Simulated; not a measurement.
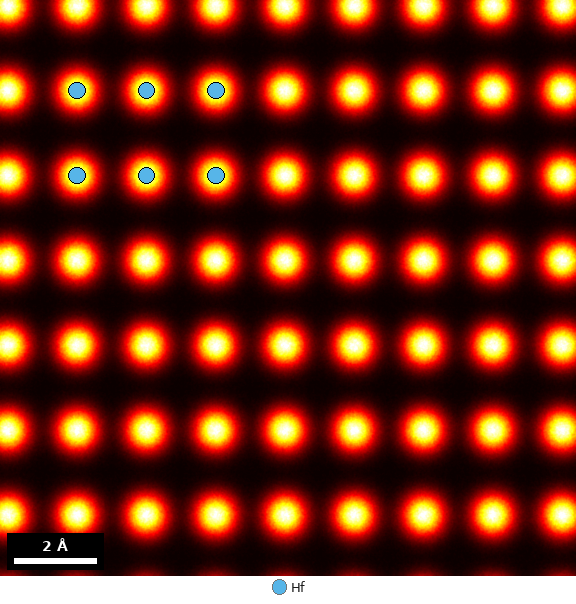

Dark-field STEM-like image of Hf (Pm-3m, No. 221) along [211]. The image is simulated as a sum over atoms of Z^1.8, blurred by a 0.80 Å probe (no channelling). Shot noise was added. Model: the geometry relaxed with DFT, PBE, plane waves (420 eV) with PAW, scalar-relativistic; the starting structure was generated, so it need not be a known form of this composition.

Coloured dots in one corner mark the columns of the model.

> Interpret the image.

The columns repeat on a rectangular net of 1.68 × 2.06 Å (plane group p2mm). All columns are alike (Hf). The shortest distance between visible columns is 1.68 Å in projection. Along the beam the structure repeats every 7.15 Å (by the cell; the image doesn't show it).

Run time: the PBE relaxation behind this took 13 s of wall time on one thread (processor not recorded). The program was a development build.
